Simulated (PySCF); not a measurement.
NMR shielding calculation, with input and output: C4H6

The run: NMR shielding calculation of C4H6 (cyclobutene). Method and program: GIAO LDA/IGLO-III NMR shielding, non-relativistic, gas phase (PySCF 2.14.0).

The geometry comes from this level: GFN2-xTB. Figures and captions count atoms from 1; the log counts them from 0 in places.

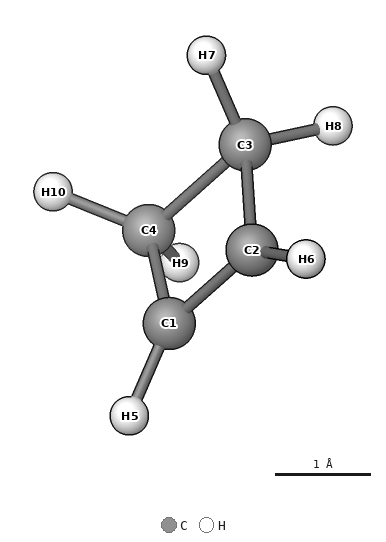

**Figure 1.** The input geometry (ball-and-stick view, seen at a tilt; atoms are numbered from 1 in the order of the input). Bond lengths as drawn: C–C 1.33 to 1.55 Å and C–H 1.07 to 1.09 Å.

**Input**
```
{"job": {"kind": "nmr", "xc": "LDA", "basis": "IGLO-III", "pop": false}, "charge": 0, "multiplicity": 1}
C      1.089165     0.313128    -0.073205
C      0.038848     1.115260    -0.210089
C     -0.966845     0.018947     0.006257
C      0.259204    -0.917635     0.164209
H      2.154175     0.453119    -0.110900
H     -0.087624     2.165207    -0.402895
H     -1.583070     0.121023     0.898518
H     -1.606644    -0.202356    -0.846806
H      0.345471    -1.692052    -0.596833
H      0.366202    -1.369986     1.149216
```

The first line tells a small driver script what to run in PySCF; the rest is the geometry in Å.

Run on 1 CPU thread, shared host.

Launched with:
```bash
OMP_NUM_THREADS=1 python <driver script> task.json out
```

**What the program printed**
```
coarse grid: 8064 points
cycle   1  E = -154.4817225420  dE =  3.746e-01  |g| = 5.523e-01  |ddm| = 2.029e+00
cycle   2  E = -154.3292514965  dE =  1.525e-01  |g| = 9.405e-01  |ddm| = 9.865e-01
cycle   3  E = -154.5619414579  dE = -2.327e-01  |g| = 5.348e-02  |ddm| = 6.820e-01
cycle   4  E = -154.5625012636  dE = -5.598e-04  |g| = 1.564e-02  |ddm| = 4.250e-02
cycle   5  E = -154.5625498144  dE = -4.855e-05  |g| = 4.102e-03  |ddm| = 1.210e-02
cycle   6  E = -154.5625537185  dE = -3.904e-06  |g| = 1.160e-03  |ddm| = 2.785e-03
final grid: 77064 points
cycle   7  E = -154.5695127376  dE = -7.888e-05  |g| = 4.073e-03  |ddm| = 7.716e-02
cycle   8  E = -154.5695020095  dE =  1.073e-05  |g| = 7.557e-03  |ddm| = 6.713e-03
cycle   9  E = -154.5695163883  dE = -1.438e-05  |g| = 1.630e-03  |ddm| = 4.485e-03
cycle  10  E = -154.5695170348  dE = -6.466e-07  |g| = 4.495e-04  |ddm| = 1.014e-03
cycle  11  E = -154.5695170854  dE = -5.057e-08  |g| = 3.586e-05  |ddm| = 2.600e-04
cycle  12  E = -154.5695170857  dE = -2.743e-10  |g| = 1.049e-05  |ddm| = 2.972e-05
```

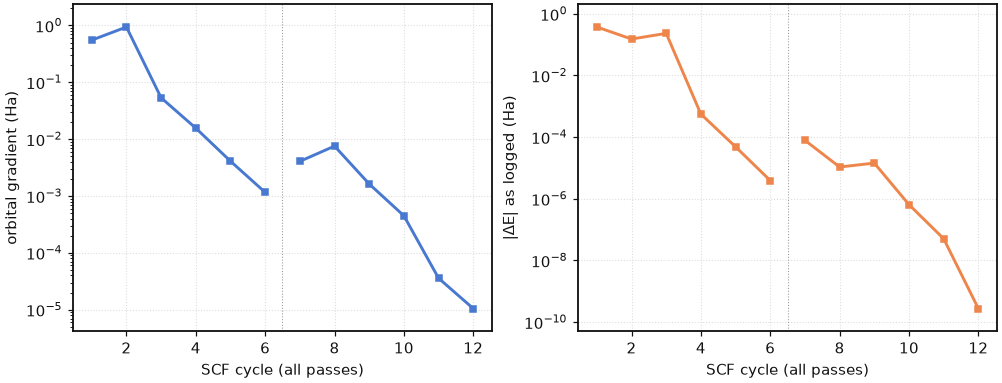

**Figure 2.** Convergence of the self-consistent field: orbital gradient and size of the energy change against the SCF cycle. The dotted line marks the change from a coarse to the final integration grid. The first 6 cycles use a coarse grid, the final grid takes over at cycle 7, and the field converges after 12 cycles in all.

```
converged SCF energy = -154.5695170857

GIAO shielding tensors (ppm)
atom      isotropic    diamagn.    paramagn.     s11        s22        s33       span
  0 C       29.852     254.282    -224.430    -76.765     24.244    142.076    218.841
  1 C       29.855     254.283    -224.428    -76.783     24.239    142.108    218.891
  2 C      146.802     247.234    -100.432    134.808    150.351    155.248     20.440
  3 C      146.819     247.242    -100.423    134.805    150.423    155.230     20.425
  4 H       24.932      30.149      -5.218     24.220     24.935     25.639      1.419
  5 H       24.928      30.144      -5.216     24.217     24.935     25.633      1.415
  6 H       28.562      29.643      -1.081     25.749     26.925     33.012      7.263
  7 H       28.567      29.640      -1.073     25.753     26.924     33.024      7.271
  8 H       28.562      29.636      -1.074     25.751     26.921     33.013      7.263
  9 H       28.565      29.644      -1.078     25.746     26.926     33.023      7.277
```

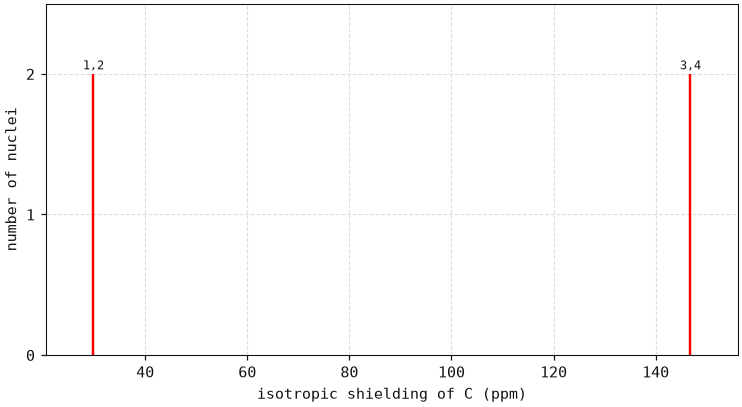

**Figure 3.** Isotropic shieldings of the carbon nuclei in this fixed geometry, labelled by atom number; shielding grows to the right, so chemical shift grows to the left. The least shielded is C1 (29.9 ppm), the most shielded C4 (146.8 ppm).

**Summary**

```csv
quantity,value
outcome,converged
total energy,−154.569517 hartree
HOMO,−6.20 eV
LUMO,−0.77 eV
dipole moment,0.25 D
"isotropic shielding, C",29.9 to 146.8 ppm
"isotropic shielding, H",24.9 to 28.6 ppm
wall time,11 s
peak memory,0.76 GiB
```

**Remarks**

Settings noted for this run: LDA/IGLO-III.

Hardware used: one thread of Intel Xeon Platinum 8488C. The machine was shared with other jobs.
